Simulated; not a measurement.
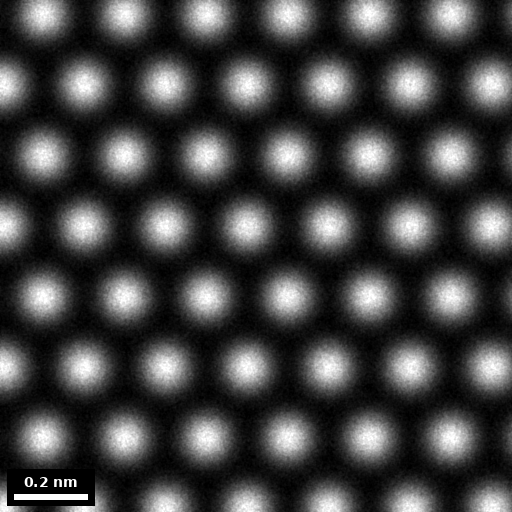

HAADF-like image of a crystal. Simulated incoherent Z contrast: every atom adds Z^1.8 spread by a probe of 1.02 Å full width; channelling and multiple scattering are left out. The probe carries 15 % of its weight in a tail 2.5 times as wide. Shot noise was added.

Give the net of the columns and its spacings.

The pattern repeats on a hexagonal net with a repeat of 2.2 Å.

Which plane group does this projection have?

p6mm: sixfold points with mirror lines through them.

How many columns does the smallest repeating cell hold, and how many levels of brightness?

1 column in the primitive cell of 4.3 Å², all of one brightness.

The crystal is Rh (Fd-3m, No. 227) seen along [111]. Model: the geometry given to an electronic-structure calculation, possibly off equilibrium; the starting structure was generated, so it need not be a known form of this composition.

Run time: a run of the calculation behind this (2 atoms in its input) took 23 s (wall time) on 2 threads of Arm Neoverse V1, with a peak memory of 0.56 GiB. The host was shared, so the time is rough. The program was a development build.
